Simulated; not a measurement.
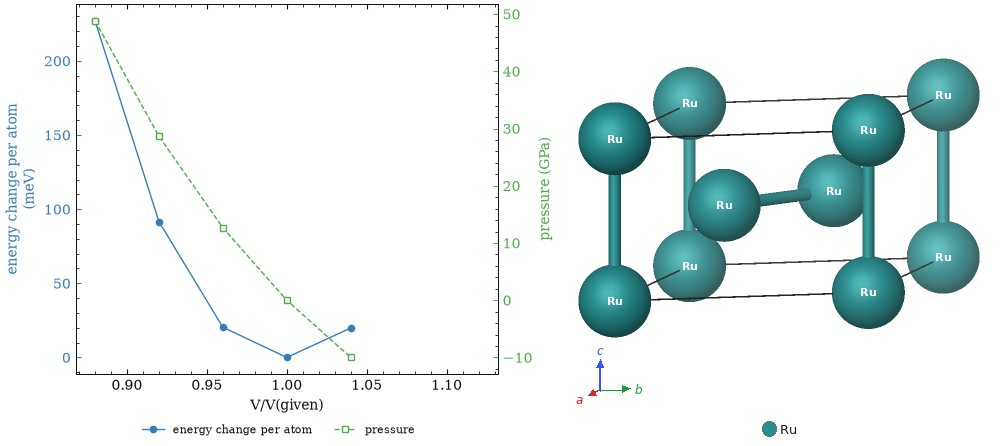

The picture above shows the energy change per atom and pressure against V/V(given) for Ru, space group P6/mmm (No. 191). The conventional cell is drawn beside the plot.

Cell as given: a = 4.284 Å, b = 4.284 Å, c = 2.694 Å, α = 90.00°, β = 90.00°, γ = 120.00°; 3 atoms.

Calculation: plane-wave DFT, scalar-relativistic PAW made under PBE with cores redone for the functional, no dispersion; the given relaxed cell is scaled uniformly, energy at zero smearing counts from the unscaled cell, pressure at the given Fermi-Dirac smearing is positive in compression. Level: revPBE, no spin polarisation.

- wave cutoff: 420 eV
- smearing width: 0.1 eV
- k mesh: 10×10×13

V(given) is 14.27 Å³/atom.

The points at V/V(given) 1.08 and 1.12 are left out of the plot. What values does the calculation give there?

```json
{"V/V(given)": "1.08", "energy change per atom (meV)": "71", "pressure (GPa)": "-17.87"}
{"V/V(given)": "1.12", "energy change per atom (meV)": "148", "pressure (GPa)": "-24.02"}
```

Time and hardware: 7 timed runs behind this (revPBE equation of state; inputs of 3 atoms) took 1.4 to 5.8 s of wall time each (median 1.7 s), on 2 threads (processor not recorded). The program was a development build.
